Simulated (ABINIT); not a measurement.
## Run report: WS$_{2}$, single-point calculation

System: WS$_{2}$ (P-3m1, 3 atoms in the cell).
Method: Kohn-Sham DFT of a periodic cell, PBEsol, PseudoDojo NC SR PBEsol v0.4 stringent, no spin polarisation (ABINIT 10.8.3).

The structure was built on a prototype by a generator; it need not be a known phase.

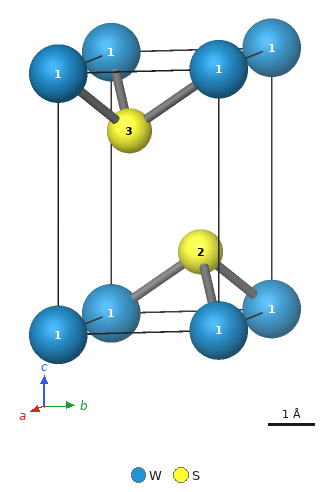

**Figure 1.** The structure (ball-and-stick view of the cell of the calculation, seen slightly off an axis; atoms are numbered from 1 in the order of the input). An atom can appear more than once, as a periodic image. Near neighbours in the periodic cell (some may lie outside the picture): W has 6 S at 2.53 Å; S has 3 W at 2.53 Å.

Results in brief

| quantity | value |
| --- | --- |
| outcome | converged |
| space group (tolerance 0.01 Å) | P-3m1 (164) |
| electrons treated | 26 |
| free energy | −2663.9430 eV |
| Fermi energy | 7.060 eV |
| gap on the k-point mesh | none (metallic) |
| pressure | −17.09 GPa |
| largest force (length of the vector) | 1.140 eV/Å |
| hardware | 1 thread of Intel Xeon (Granite Rapids), 32 GiB of memory available, shared host |
| wall time | 59 s |
| peak memory | 0.11 GiB |

Spin–orbit coupling is left out, which matters for W.

Input
```
# Pseudopotentials
pp_dirpath "./"
pseudos "W.upf, S.upf"

# Structure
acell 3*1.0 Angstrom
rprim
     3.5782025500     0.0000000000     0.0000000000
    -1.7891012700     3.0988143100     0.0000000000
     0.0000000000     0.0000000000     5.7723833600
ntypat 2
znucl 74 16
natom 3
typat 1 2 2
xred
     0.0000000000     0.0000000000     0.0000000000
     0.3333333333     0.6666666667     0.2520000000
     0.6666666667     0.3333333333     0.7480000000

# Plane-wave basis
ecut 37.0

# k points
kptopt 1
ngkpt 7 7 4
nshiftk 1
shiftk 0.0 0.0 0.0

# Exchange and correlation
ixc -116133

# Bands and occupations
nband 17
occopt 3
tsmear 0.05 eV

# SCF cycle
nstep 100
tolvrs 1.0e-10

# Output
iomode 3
prtwf 0
prtden 0
prteig 0
prtebands 0
enunit 2
```

Launched with:
```bash
abinit run.abi > log 2>&1
```

The program's output
```
.Version 10.8.3 of ABINIT
 Symmetries : space group P-3 m 1 (#164); Bravais hP (primitive hexag.)
================================================================================
 Values of the parameters that define the memory need of the present run
     intxc =       0    ionmov =       0      iscf =       7    lmnmax =       8
     lnmax =       8     mgfft =      60  mpssoang =       4    mqgrid =    3001
     natom =       3  nloc_mem =       1    nspden =       1   nspinor =       1
    nsppol =       1      nsym =      12    n1xccc =    2501    ntypat =       2
    occopt =       3   xclevel =       2
       mpw =        4660          nfft =       96000          nkpt =          28
================================================================================
================================================================================

--------------------------------------------------------------------------------
------------- Echo of variables that govern the present computation ------------
--------------------------------------------------------------------------------
 -outvars: echo values of preprocessed input variables --------
            acell      1.8897261259E+00  1.8897261259E+00  1.8897261259E+00 Bohr
              amu      1.83850000E+02  3.20660000E+01
             ecut      3.70000000E+01 Hartree
           enunit           2
              ixc     -116133
         kptrlatt        7    0    0      0    7    0      0    0    4
          kptrlen      4.36328946E+01
            natom           3
            nband          17
            ngfft          40      40      60
             nkpt          28
            nstep         100
             nsym          12
           ntypat           2
           occopt           3
           prtden           0
        prtebands           0
           prteig           0
            prtwf           0
            rprim      3.5782025500E+00  0.0000000000E+00  0.0000000000E+00
                      -1.7891012700E+00  3.0988143100E+00  0.0000000000E+00
                       0.0000000000E+00  0.0000000000E+00  5.7723833600E+00
          spgroup         164
           tolvrs      1.00000000E-10
           tsmear      1.83746611E-03 Hartree
            typat      1  2  2
           xangst      0.0000000000E+00  0.0000000000E+00  0.0000000000E+00
                       3.3333328455E-09  2.0658762067E+00  1.4546406067E+00
                       1.7891012767E+00  1.0329381033E+00  4.3177427533E+00
            xcart      0.0000000000E+00  0.0000000000E+00  0.0000000000E+00
                       6.2990861645E-09  3.9039402406E+00  2.7488723583E+00
                       3.3809114244E+00  1.9519701203E+00  8.1593512858E+00
             xred      0.0000000000E+00  0.0000000000E+00  0.0000000000E+00
                       3.3333333333E-01  6.6666666667E-01  2.5200000000E-01
                       6.6666666667E-01  3.3333333333E-01  7.4800000000E-01
            znucl       74.00000   16.00000

================================================================================

 chkinp: Checking input parameters for consistency.

================================================================================
== DATASET  1 ==================================================================

--- !DatasetInfo
iteration_state: {dtset: 1, }
dimensions: {natom: 3, nkpt: 28, mband: 17, nsppol: 1, nspinor: 1, nspden: 1, mpw: 4660, }
cutoff_energies: {ecut:  37.0, pawecutdg:  -1.0, }
electrons: {nelect:   2.60000000E+01, charge:   0.00000000E+00, occopt:   3.00000000E+00, tsmear:   1.83746611E-03, }
meta: {optdriver: 0, ionmov: 0, optcell: 0, iscf: 7, paral_kgb: 0, }
...

 Real(R)+Recip(G) space primitive vectors, cartesian coordinates (Bohr,Bohr^-1):
 R(1)=  6.7618228  0.0000000  0.0000000  G(1)=  0.1478891  0.0853838  0.0000000
 R(2)= -3.3809114  5.8559104  0.0000000  G(2)=  0.0000000  0.1707676  0.0000000
 R(3)=  0.0000000  0.0000000 10.9082236  G(3)=  0.0000000  0.0000000  0.0916740
 Unit cell volume ucvol=  4.3192888E+02 bohr^3
 Angles (23,13,12)=  9.00000000E+01  9.00000000E+01  1.20000000E+02 degrees

 getcut: wavevector=  0.0000  0.0000  0.0000  ngfft=  40  40  60
         ecut(hartree)=     37.000   => boxcut(ratio)=   2.00877

--- Pseudopotential description ------------------------------------------------
- pspini: atom type   1  psp file is ./W.upf
12 -116133 3 -1 1396                          pspcod,pspxc,lmax,lloc,mmax
     nproj     2     2     2     2

- pspini: atom type   2  psp file is ./S.upf
12 -116133 2 -1 1146                          pspcod,pspxc,lmax,lloc,mmax
     nproj     2     2     2     0

   7.52712581E+02                                ecore*ucvol(ha*bohr**3)
--------------------------------------------------------------------------------

================================================================================

--- !BeginCycle
iteration_state: {dtset: 1, }
solver: {iscf: 7, nstep: 100, nline: 4, wfoptalg: 0, }
tolerances: {tolvrs: 1.00E-10, }
...

     iter   Etot(hartree)      deltaE(h)  residm     vres2
 ETOT  1  -97.782050490020    -9.778E+01 7.536E-02 5.276E+02
 ETOT  2  -97.566036624031     2.160E-01 8.816E-02 3.155E+03
 ETOT  3  -97.897677305076    -3.316E-01 3.637E-02 4.037E+00
 ETOT  4  -97.898054641823    -3.773E-04 9.259E-03 2.415E-01
 ETOT  5  -97.898097118595    -4.248E-05 4.823E-03 1.353E-02
 ETOT  6  -97.898098245805    -1.127E-06 3.041E-04 2.064E-03
 ETOT  7  -97.898098360583    -1.148E-07 1.296E-04 8.615E-05
 ETOT  8  -97.898098366950    -6.367E-09 2.778E-05 2.280E-05
 ETOT  9  -97.898098369189    -2.239E-09 1.839E-05 7.556E-07
 ETOT 10  -97.898098369231    -4.189E-11 4.984E-06 1.755E-08
 ETOT 11  -97.898098369234    -2.530E-12 3.509E-06 6.134E-10
 ETOT 12  -97.898098369235    -1.137E-12 8.998E-07 2.181E-11

 At SCF step   12       vres2   =  2.18E-11 < tolvrs=  1.00E-10 =>converged.

 Cartesian components of stress tensor (hartree/bohr^3)
  sigma(1 1)=  7.20736386E-04  sigma(3 2)=  0.00000000E+00
  sigma(2 2)=  7.20736380E-04  sigma(3 1)=  0.00000000E+00
  sigma(3 3)=  3.01467344E-04  sigma(2 1)= -7.67289426E-12

--- !ResultsGS
iteration_state: {dtset: 1, }
comment   : Summary of ground state results
lattice_vectors:
- [  6.7618228,   0.0000000,   0.0000000, ]
- [ -3.3809114,   5.8559104,   0.0000000, ]
- [  0.0000000,   0.0000000,  10.9082236, ]
lattice_lengths: [   6.76182,    6.76182,   10.90822, ]
lattice_angles: [ 90.000,  90.000, 120.000, ] # degrees, (23, 13, 12)
lattice_volume:   4.3192888E+02
convergence: {deltae: -1.137E-12, res2:  2.181E-11, residm:  8.998E-07, diffor: null, }
etotal    :  -9.78980984E+01
entropy   :   0.00000000E+00
fermie    :   2.59448165E-01
cartesian_stress_tensor: # hartree/bohr^3
- [  7.20736386E-04,  -7.67289426E-12,   0.00000000E+00, ]
- [ -7.67289426E-12,   7.20736380E-04,   0.00000000E+00, ]
- [  0.00000000E+00,   0.00000000E+00,   3.01467344E-04, ]
pressure_GPa:  -1.7093E+01
xred      :
- [  0.0000E+00,   0.0000E+00,   0.0000E+00,  W]
- [  3.3333E-01,   6.6667E-01,   2.5200E-01,  S]
- [  6.6667E-01,   3.3333E-01,   7.4800E-01,  S]
cartesian_forces: # hartree/bohr
- [ -0.00000000E+00,  -0.00000000E+00,  -0.00000000E+00, ]
- [ -2.03885015E-26,   1.17713069E-26,  -2.21657994E-02, ]
- [  2.03885015E-26,  -1.17713069E-26,   2.21657994E-02, ]
force_length_stats: {min:   0.00000000E+00, max:   2.21657994E-02, mean:   1.47771996E-02, }
...

 Integrated electronic density in atomic spheres:
 ------------------------------------------------
 Atom  Sphere_radius  Integrated_density
    1        2.00000         10.03932919
    2        2.00000          3.83641925
    3        2.00000          3.83641925
================================================================================

 ----iterations are completed or convergence reached----

 Mean square residual over all n,k,spin=   41.443E-10; max=  89.980E-08
 reduced coordinates (array xred) for    3 atoms
       0.000000000000      0.000000000000      0.000000000000
       0.333333333333      0.666666666667      0.252000000000
       0.666666666667      0.333333333333      0.748000000000
 rms dE/dt=  1.1398E-01; max dE/dt=  2.4179E-01; dE/dt below (all hartree)
    1       0.000000000000      0.000000000000      0.000000000000
    2       0.000000000000     -0.000000000000      0.241789497228
    3      -0.000000000000      0.000000000000     -0.241789497228

 cartesian coordinates (angstrom) at end:
    1      0.00000000000000     0.00000000000000     0.00000000000000
    2      0.00000000333333     2.06587620666667     1.45464060672000
    3      1.78910127666667     1.03293810333333     4.31774275328000

 cartesian forces (hartree/bohr) at end:
    1     -0.00000000000000    -0.00000000000000    -0.00000000000000
    2     -0.00000000000000     0.00000000000000    -0.02216579941114
    3      0.00000000000000    -0.00000000000000     0.02216579941114
 frms,max,avg= 1.0449058E-02 2.2165799E-02   0.000E+00  0.000E+00  0.000E+00 h/b

 cartesian forces (eV/Angstrom) at end:
    1     -0.00000000000000    -0.00000000000000    -0.00000000000000
    2     -0.00000000000000     0.00000000000000    -1.13981123375915
    3      0.00000000000000    -0.00000000000000     1.13981123375915
 frms,max,avg= 5.3731217E-01 1.1398112E+00   0.000E+00  0.000E+00  0.000E+00 e/A
 length scales=  1.889726125908  1.889726125908  1.889726125908 bohr
              =  1.000000000000  1.000000000000  1.000000000000 angstroms
 Fermi (or HOMO) energy (hartree) =   0.25945   Average Vxc (hartree)=  -0.38409
 Eigenvalues (hartree) for nkpt=  28  k points:
 kpt#   1, nband= 17, wtk=  0.00510, kpt=  0.0000  0.0000  0.0000 (reduced coord)
  -2.50023   -1.18311   -1.18311   -1.17500   -0.27015   -0.20365    0.02877    0.09861
   0.09861    0.21993    0.21993    0.22552    0.23109    0.23109    0.25917    0.37028
   0.37028
      occupation numbers for kpt#   1
   2.00000    2.00000    2.00000    2.00000    2.00000    2.00000    2.00000    2.00000
   2.00000    2.00000    2.00000    2.00000    2.00000    2.00000    1.07616    0.00000
   0.00000
 prteigrs : prtvol=0 or 1, do not print more k-points.

 Fermi (or HOMO) energy (eV) =   7.05994   Average Vxc (eV)= -10.45166
 Eigenvalues (   eV  ) for nkpt=  28  k points:
 kpt#   1, nband= 17, wtk=  0.00510, kpt=  0.0000  0.0000  0.0000 (reduced coord)
 -68.03479  -32.19409  -32.19409  -31.97347   -7.35117   -5.54157    0.78277    2.68323
   2.68323    5.98471    5.98471    6.13663    6.28835    6.28835    7.05231   10.07578
  10.07578
 prteigrs : prtvol=0 or 1, do not print more k-points.

--- !EnergyTerms
iteration_state     : {dtset: 1, }
comment             : Components of total free energy in Hartree
kinetic             :  2.76254872570132E+01
hartree             :  2.32081551332539E+01
xc                  : -2.25899667389364E+01
Ewald energy        : -5.99816301656627E+01
psp_core            :  1.74267713503137E+00
local_psp           : -8.35210371245258E+01
non_local_psp       :  1.56188513542279E+01
internal            : -9.78974631495984E+01
'-kT*entropy'       : -6.35219636584051E-04
total_energy        : -9.78980983692350E+01
total_energy_eV     : -2.66394296747230E+03
band_energy         : -1.10953399752543E+01
...

 Cartesian components of stress tensor (hartree/bohr^3)
  sigma(1 1)=  7.20736386E-04  sigma(3 2)=  0.00000000E+00
  sigma(2 2)=  7.20736380E-04  sigma(3 1)=  0.00000000E+00
  sigma(3 3)=  3.01467344E-04  sigma(2 1)= -7.67289426E-12

-Cartesian components of stress tensor (GPa)         [Pressure= -1.7093E+01 GPa]
- sigma(1 1)=  2.12047966E+01  sigma(3 2)=  0.00000000E+00
- sigma(2 2)=  2.12047964E+01  sigma(3 1)=  0.00000000E+00
- sigma(3 3)=  8.86947549E+00  sigma(2 1)= -2.25744343E-07

== END DATASET(S) ==============================================================
================================================================================

 -outvars: echo values of variables after computation  --------
            acell      1.8897261259E+00  1.8897261259E+00  1.8897261259E+00 Bohr
           etotal     -9.7898098369E+01
            fcart     -0.0000000000E+00 -0.0000000000E+00 -0.0000000000E+00
                      -2.0388501538E-26  1.1771306877E-26 -2.2165799411E-02
                       2.0388501538E-26 -1.1771306877E-26  2.2165799411E-02
            rprim      3.5782025500E+00  0.0000000000E+00  0.0000000000E+00
                      -1.7891012700E+00  3.0988143100E+00  0.0000000000E+00
                       0.0000000000E+00  0.0000000000E+00  5.7723833600E+00
           strten      7.2073638581E-04  7.2073638025E-04  3.0146734427E-04
                       0.0000000000E+00  0.0000000000E+00 -7.6728942583E-12
           xangst      0.0000000000E+00  0.0000000000E+00  0.0000000000E+00
                       3.3333328455E-09  2.0658762067E+00  1.4546406067E+00
                       1.7891012767E+00  1.0329381033E+00  4.3177427533E+00
             xred      0.0000000000E+00  0.0000000000E+00  0.0000000000E+00
                       3.3333333333E-01  6.6666666667E-01  2.5200000000E-01
                       6.6666666667E-01  3.3333333333E-01  7.4800000000E-01
 Calculation completed.
```

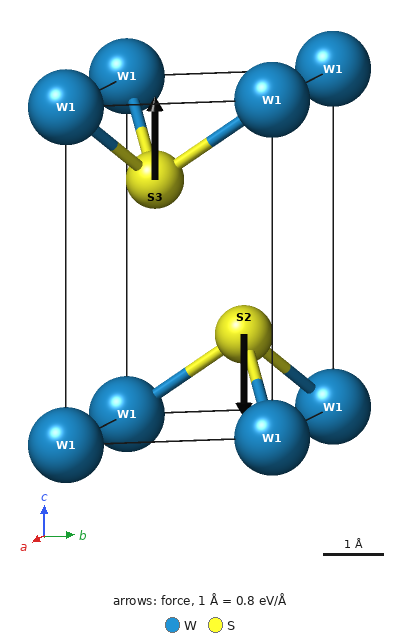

**Figure 2.** Forces on the atoms as black arrows (ball-and-stick view of the cell of the calculation, seen slightly off an axis; atoms are numbered from 1 in the order of the input). The largest act on S2, S3 (1.14 eV/Å). The geometry is not a stationary point of this energy.
